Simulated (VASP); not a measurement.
This input was run:

INCAR:
```
PREC = Accurate ; ENCUT = 520
EDIFF = 1E-6 ; ISMEAR = 0
SIGMA = 0.02 ; LREAL = False
LASPH = True ; NELM = 80
ALGO = Fast ; ISIF = 2
LWAVE = False ; LCHARG = False
GGA = PS
```

KPOINTS:
```
regular mesh
0
Gamma
  10 10 10
```

POSCAR:
```
CdSe                                    
1.0
    0.0000000000      3.0459000521      3.0459000521
    3.0459000521      0.0000000000      3.0459000521
    3.0459000521      3.0459000521     -0.0000000000
  Cd              Se            
     1     1
Direct
     0.0000000000000000    0.0000000000000000    0.0000000000000000
     0.2500000000000000    0.2500000000000000    0.2500000000000000
```

KPOINTS_OPT:
```
path GXWKGLUWLK,UX
20
line-mode
reciprocal
 0.0000000000  0.0000000000  0.0000000000  G
 0.5000000000  0.0000000000  0.5000000000  X

 0.5000000000  0.0000000000  0.5000000000  X
 0.5000000000  0.2500000000  0.7500000000  W

 0.5000000000  0.2500000000  0.7500000000  W
 0.3750000000  0.3750000000  0.7500000000  K

 0.3750000000  0.3750000000  0.7500000000  K
 0.0000000000  0.0000000000  0.0000000000  G

 0.0000000000  0.0000000000  0.0000000000  G
 0.5000000000  0.5000000000  0.5000000000  L

 0.5000000000  0.5000000000  0.5000000000  L
 0.6250000000  0.2500000000  0.6250000000  U

 0.6250000000  0.2500000000  0.6250000000  U
 0.5000000000  0.2500000000  0.7500000000  W

 0.5000000000  0.2500000000  0.7500000000  W
 0.5000000000  0.5000000000  0.5000000000  L

 0.5000000000  0.5000000000  0.5000000000  L
 0.3750000000  0.3750000000  0.7500000000  K

 0.6250000000  0.2500000000  0.6250000000  U
 0.5000000000  0.0000000000  0.5000000000  X
```

System: zincblende CdSe, space group F-43m, 2 atoms in the primitive cell.

Level of theory: PBEsol, VASP PAW PBE potentials, release 64 (Cd, Se), no spin polarisation, no spin-orbit coupling, 10×10×10 k mesh, 520 eV cutoff, Gaussian smearing of 0.02 eV; code VASP.

Predict the main features of the band structure. The path is Γ–X–W–K–Γ–L–U–W–L–K|U–X.

The material is gapped. The gap along this path is 0.47 eV and direct: both edges lie at Γ. Three bands meet at the valence-band top at Γ: it is triply degenerate (spin aside). The top valence band spans 2.2 eV and the lowest conduction band 4.5 eV. The direct gaps are 0.47 eV at Γ, 4.87 eV at X and 3.04 eV at L.

The PAW data sets were made with another functional. Spin-orbit coupling is left out, which matters for Se. LDA, GGA and most meta-GGA functionals understate gaps. The usual form of CdSe is wurtzite, though both occur.

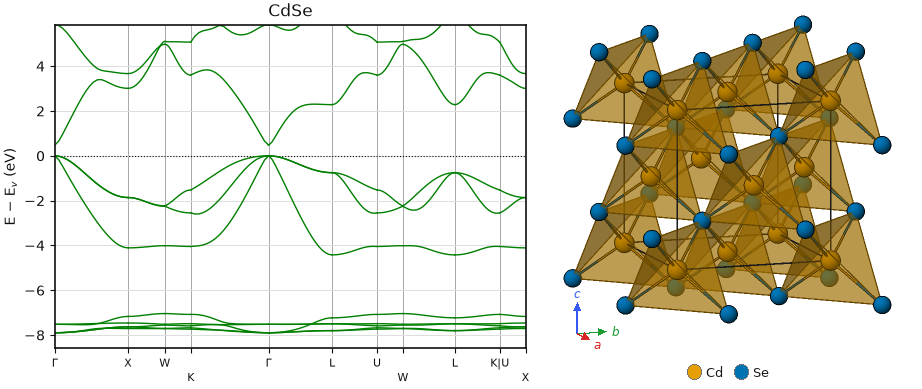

Band structure, beside the structure. Energies are counted from the top of the valence band.

The PBEsol band structure behind this (2 atoms in its input) needed 32 s on one MPI rank of Intel Xeon 6975P-C (Granite Rapids). Launch command: `mpirun -np 1 vasp_std > vasp.out`. The host was shared with other jobs, which can slow a run.
